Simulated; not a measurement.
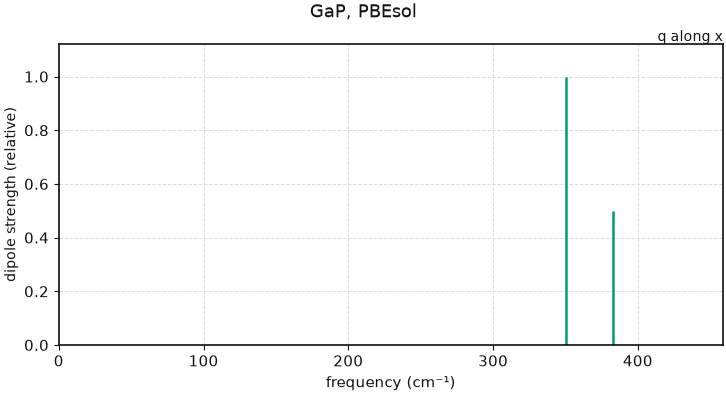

Method: optical phonons of an insulator on the approach to the zone centre along x, y and z with the field of polar modes, imaginary frequencies are negative; plane waves with PAW datasets. Level: PBEsol, no spin polarisation.

```tsv
setting	value
wave cutoff	420 eV
k mesh	8×8×8
occupations	fixed
pressure	-1.3 GPa
```

Structure:
```
CELL_PARAMETERS angstrom
0.00000 2.73390 2.73390
2.73390 0.00000 2.73390
2.73390 2.73390 0.00000
ATOMIC_POSITIONS crystal
Ga 0.00000 0.00000 0.00000
P 0.25000 0.25000 0.25000
```

Polar optical modes, transverse and longitudinal, approaching the zone centre along x for GaP, space group F-43m (No. 216) (cell built by us, not taken from a database). The spectrum is scaled to its strongest line.

The transverse (TO, twofold) lines lie at 350.1 and the longitudinal (LO) ones at 382.6 cm⁻¹, the same along x, y and z by the cubic symmetry.

Note: response not fully shown to be converged on the k mesh.

Time and hardware: the PBEsol phonon run behind this needed 24 s of wall time on one thread of Intel Xeon 6975P-C (Granite Rapids), with a peak memory of 0.6 GiB. The host was shared, and the program was a development build.
